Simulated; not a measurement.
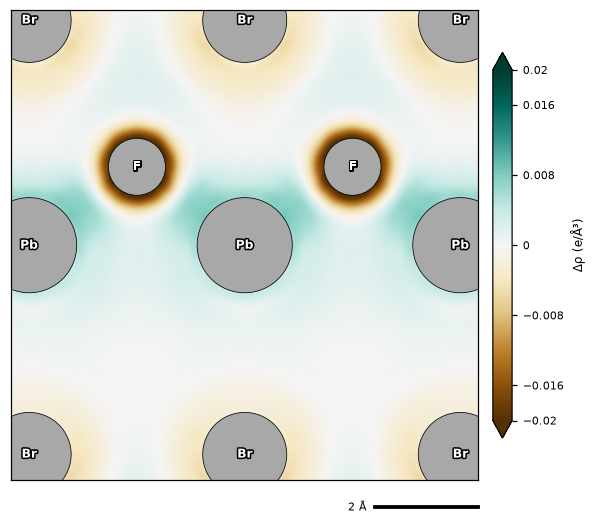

PbBrF. Difference of the valence pseudo-densities of two functionals at the same geometry, on the (010) plane of the calculation cell: one of PBE and r2SCAN less the other.

Both computed with an electronic-structure code (plane waves, PAW), on the same k-point mesh. Grey discs cover the atomic cores.

Question: Which was subtracted from which, and what does the map show?

Answer: It is PBE less r2SCAN. Against r2SCAN, PBE gives more density around Pb (+0.005 e/Å³ on average at 1.1 Å from the nucleus), less density around F (−0.013 e/Å³ on average at 0.7 Å from the nucleus) and a change of +0.007 e/Å³ at the midpoint of Pb–F.

Timing: of two timed runs behind this, the shorter took 2.8 min of wall time and the longer 3.7 min, on one thread of Intel Xeon at 2.5 GHz (Skylake/Cascade Lake). Shared hosts; development build.
